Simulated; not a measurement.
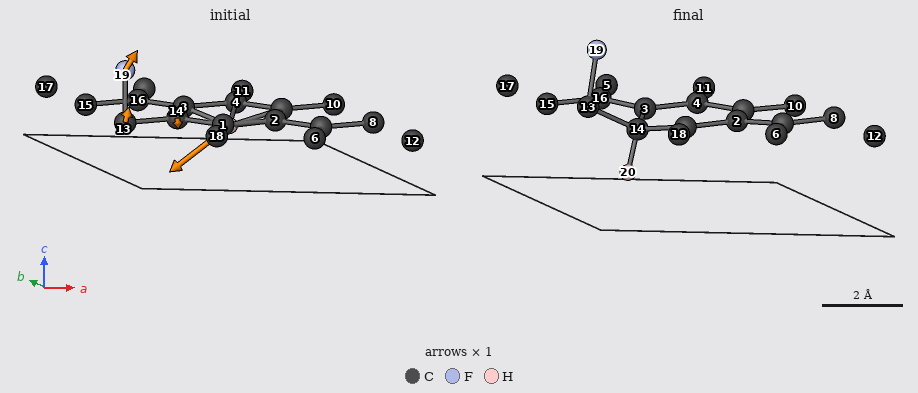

The structure of a slab of composition HC18F before (left) and after (right) a relaxation, at one scale. The orange arrows give the displacements, at their true length.

A ball-and-stick model of the cell of the calculation, outlined in the plane, without the vacuum (origin shifted), seen slightly off an axis.

It is HF on graphene monolayer, set down by a guess. The run was meant to prepare an end point of a later path (dissociation) calculation, from a guessed geometry; whether the relaxed structure still is that end point isn't judged here.

Computed with an electronic-structure code, DFT PBE-D3(BJ), scalar-relativistic, plane waves, PAW.

Input
```yaml
crystal:
  lattice:
    - [7.398, 0.0, 0.0]
    - [-3.699, 6.406856, 0.0]
    - [0.0, 0.0, 13.0]
  atoms:
    - { symbol: C, position: [0.0, 0.0, 0.07692308] }
    - { symbol: C, position: [0.22222222, 0.11111111, 0.07692308] }
    - { symbol: C, position: [0.0, 0.33333333, 0.07692308] }
    - { symbol: C, position: [0.22222222, 0.44444444, 0.07692308] }
    - { symbol: C, position: [0.0, 0.66666666, 0.07692308] }
    - { symbol: C, position: [0.22222222, 0.77777777, 0.07692308] }
    - { symbol: C, position: [0.33333333, 0.0, 0.07692308] }
    - { symbol: C, position: [0.55555556, 0.11111111, 0.07692308] }
    - { symbol: C, position: [0.33333333, 0.33333333, 0.07692308] }
    - { symbol: C, position: [0.55555555, 0.44444444, 0.07692308] }
    - { symbol: C, position: [0.33333333, 0.66666666, 0.07692308] }
    - { symbol: C, position: [0.55555555, 0.77777777, 0.07692308] }
    - { symbol: C, position: [0.66666667, 0.0, 0.07692308] }
    - { symbol: C, position: [0.88888889, 0.11111111, 0.07692308] }
    - { symbol: C, position: [0.66666667, 0.33333333, 0.07692308] }
    - { symbol: C, position: [0.88888889, 0.44444444, 0.07692308] }
    - { symbol: C, position: [0.66666666, 0.66666666, 0.07692308] }
    - { symbol: C, position: [0.88888889, 0.77777777, 0.07692308] }
    - { symbol: F, position: [0.66666667, 0.0, 0.18] }
    - { symbol: H, position: [1.11111111, 0.22222222, 0.05307692] }
basis:
  ecutwfc: 420.0
kpoints:
  mp_grid: { grid: [2, 2, 1] }
hamiltonian:
  xc: pbe
  dispersion: d3bj
scf:
  occupations: { method: gaussian, width: 0.02 }
  lower_state_search: "off"
relax:
  f_tol: 0.03
  max_steps: 60
  adjacent_minimum: "off"
output:
  write_density: true
  write_potential: true
  elf: true
  volumetric_format: npy
```

Command:
```bash
dft run input.yaml --threads 1 --pin off --max-ram 3072MiB --backend cpu --events-out ev --progress --plain --runs-dir out
```

Describe what moved and what it gained.

After 15 geometry steps the energy has fallen by 7.354 eV per cell of the calculation. Largest force component: 11 eV/Å at the start, 0.011 eV/Å at the end. The largest move relative to the structure's centre is that of H20, 1.97 Å at 57° to the normal (−c side). Largest moves by element: H 1.97 Å, F 0.60 Å, C 0.41 Å. The cell doesn't change. Some distances before and after: C9–H20 1.457 → 3.419 Å, C2–H20 1.457 → 3.053 Å, C1–H20 1.457 → 2.092 Å, C14–H20 1.457 → 1.116 Å. Bond angles that change, for instance: C14–C13–F19 90.0° → 107.6°, C8–C13–F19 90.0° → 105.7°, C8–C13–C14 120.0° → 111.1°. The run took 2.1 min on 1 thread of Arm Neoverse V1 (shared host), peak memory 0.67 GiB.

Limits of the set-up: the periodic images lie only 7.4 Å apart, so the values are limited by the cell's size.
